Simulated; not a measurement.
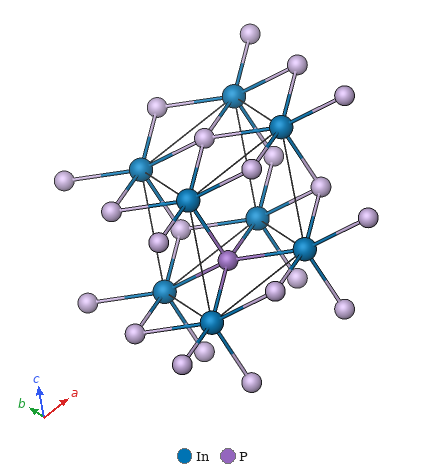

This ball-and-stick model is shown slightly off an axis. The box is the simulation cell; atoms on or close to its faces, edges and corners are drawn wherever they repeat. The bonded neighbours beyond the faces are included, in fainter colours.

```
CELL_PARAMETERS angstrom
0.00000 3.82600 0.00000
3.82600 0.00000 0.00000
1.91300 1.91300 -2.97761
ATOMIC_POSITIONS crystal
In 0.00000 0.00000 0.00000
P 0.42800 0.42800 0.14400
```

Run with an electronic-structure code, DFT, PAW plane waves, PBE and these settings: wavefunction cutoff 420 eV, an 11×11×11 mesh of k-points, Fermi-Dirac smearing of 0.1 eV, no spin polarisation.

What net charge does each kind of atom have (Bader)?

In +0.89 e; P -0.89 e.

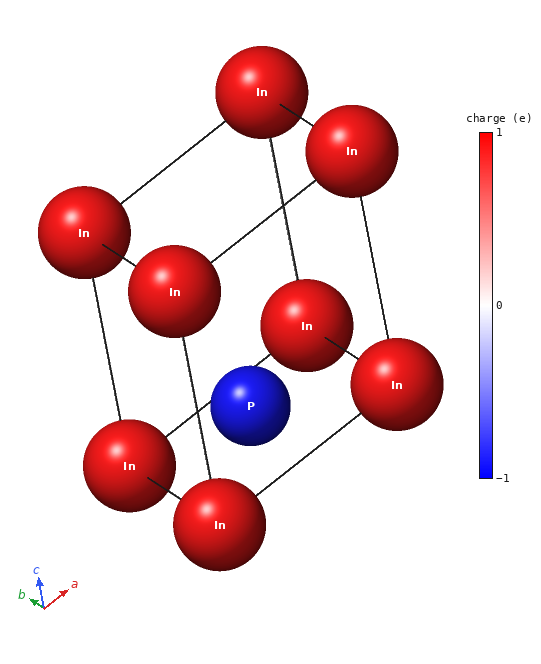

The atoms coloured by those charges.

Where the cell comes from: a generated cell, made by putting these elements into a known structure type (the compound may or may not exist in this form). No relaxation was applied. It was run through an electronic-structure code as a DFT input.

Cost: the run behind this (2 atoms in its input) took 29 s of wall time on one thread (processor not recorded). The program was a development build.
